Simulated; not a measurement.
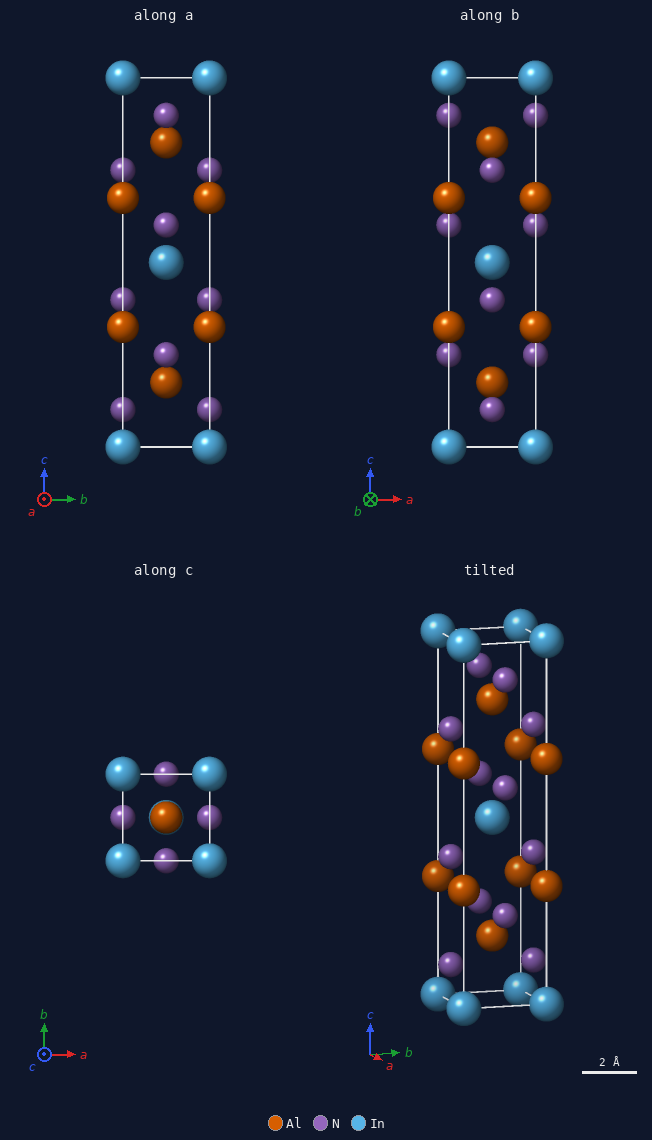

We look at a spheres-only model of the crystal along the a axis, along the b axis, along the c axis and slightly off an axis. The outline marks the conventional unit cell.

Lattice parameters: a = 3.2562 Å, b = 3.2562 Å, c = 13.8746 Å, α = 90.000°, β = 90.000°, γ = 90.000°.

**Express the structure as a CIF with its space group and independent sites, with free fractional coordinates to two decimals.**

```cif
data_structure
_symmetry_space_group_name_H-M 'I -4 m 2'
_symmetry_Int_Tables_number 119
_cell_length_a 3.2562
_cell_length_b 3.2562
_cell_length_c 13.8746
_cell_angle_alpha 90.000
_cell_angle_beta 90.000
_cell_angle_gamma 90.000
_cell_volume 147.11
loop_
_atom_site_label
_atom_site_type_symbol
_atom_site_symmetry_multiplicity
_atom_site_Wyckoff_symbol
_atom_site_fract_x
_atom_site_fract_y
_atom_site_fract_z
_atom_site_occupancy
Al1 Al 4 e 0.00 0.00 0.33 1
N1 N 2 c 0.00 0.50 0.25 1
N2 N 4 f 0.50 0.00 0.10 1
In1 In 2 a 0.00 0.00 0.00 1
```

The structure was taken from a structure type filled with these elements by a generator (whether the compound takes this form wasn't checked). The geometry was optimised with DFT, PBE, plane waves, PAW.

Run time: the PBE relaxation behind this (6 atoms in its input) took 2.5 min (wall time) on 4 threads of Intel Xeon at 2.5 GHz (Skylake/Cascade Lake), with a peak memory of 0.53 GiB. Launch command: `dft run input.yaml --threads 4 --pin off --max-ram 6451MiB --backend cpu --events-out ev --progress --plain --runs-dir out`. The host was shared, so the time is rough. The program was a development build.
